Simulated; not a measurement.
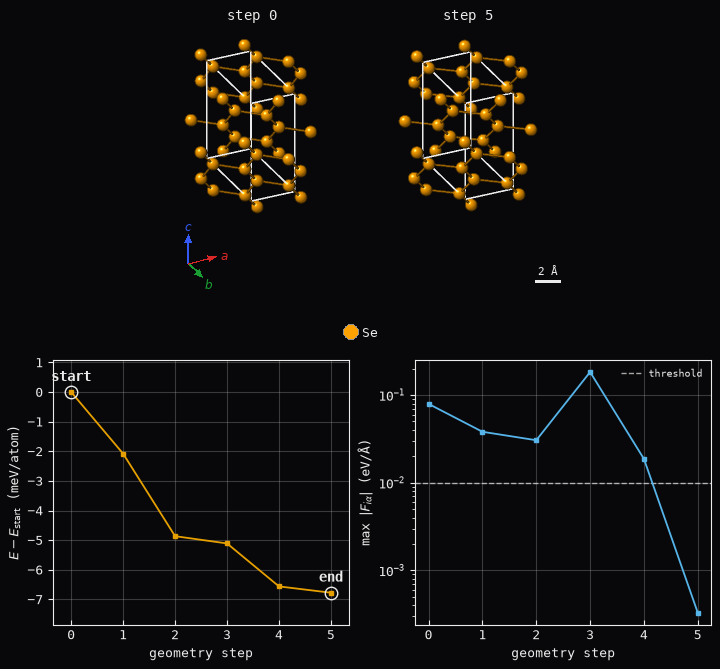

First and last geometry of a relaxation of a crystal of Se (built on the C_69 type), with the history of the run. Style: ball-and-stick. Shown: the conventional cell (4 times the calculation's cell), from a free direction. Lengths and directions refer to the drawn axes.

Case: C type (Fmmm, No. 69).

Computed with DFT PBE, scalar-relativistic, plane waves, PAW. Set-up: plane-wave cutoff 420 eV; k-point mesh 16 × 16 × 16; occupations gaussian; smearing width 0.1 eV; no spin polarisation; cell and atoms relaxed; force threshold 0.01 eV/Å; at most 80 steps.

Did the run converge, and what did it change?

Answer. The run was cut off at its time limit before it had confirmed the relaxation, so the last structure need not be the relaxed one. The largest moves relative to the cell, 0.029 Å, are those of Se atoms. Cell: a 3.988 → 4.355 Å (+9.2 %), b 8.450 → 8.091 Å (−4.2 %), c 9.055 → 8.899 Å (−1.7 %). Volume +2.8 %. Among the contacts that change: Se–Se 2.757 → 2.803 Å, Se–Se 2.321 → 2.281 Å. Among the angles between lasting bonds that change: Se–Se–Se 92.7° → 102.0°, Se–Se–Se 133.7° → 129.0°. The space group stays Fmmm (No. 69). After 5 geometry steps the energy has fallen by 6.8 meV per atom. The largest force component goes from 0.079 to 0.00033 eV/Å. Pressure: −0.25 GPa at the start and −0.01 GPa at the end.

| step | E − E(0), meV/atom | largest force component, eV/Å | pressure, GPa | volume, Å³/atom |
| --- | --- | --- | --- | --- |
| 0 | 0.00 | 0.0793 | -0.25 | 38.140 |
| 1 | -2.08 | 0.0381 | 0.08 | 38.081 |
| 2 | -4.87 | 0.0306 | 0.18 | 38.473 |
| 3 | -5.11 | 0.1834 | 0.18 | 38.918 |
| 4 | -6.56 | 0.0187 | 0.02 | 39.071 |
| 5 | -6.78 | 0.0003 | -0.01 | 39.198 |

Timing: the PBE cell relaxation behind this (2 atoms in its input) was stopped at its time limit after 10 min of wall time on one thread (processor not recorded). The program was a development build.
